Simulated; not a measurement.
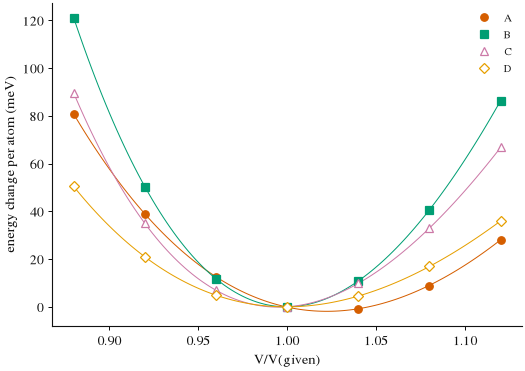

The figure shows the energy change per atom against V/V(given), with one curve for each element, for Be, Sb, Se and Zr (all in space group P6/mmm (No. 191)). The labels are replaced by letters.

How it was computed, with an electronic-structure code: plane-wave DFT, scalar-relativistic PAW made under PBE with cores redone for the functional, no dispersion; the given relaxed cell is scaled uniformly, energy at zero smearing counts from the unscaled cell, pressure at the given Fermi-Dirac smearing is positive in compression. Level: r2SCAN, no spin polarisation.

```json
{"setting": "wave cutoff", "value": "500 eV"}
{"setting": "smearing width", "value": "0.1 eV"}
```

Q: Which letter stands for which compound?

A: A: Se; B: Zr; C: Sb; D: Be.

Run times: 28 timed runs behind this (r2SCAN equation of state) needed 4.9 to 32 s of wall time each (median 21 s), on one thread of Intel Xeon Platinum 8259CL (Skylake/Cascade Lake). Shared hosts; development build.
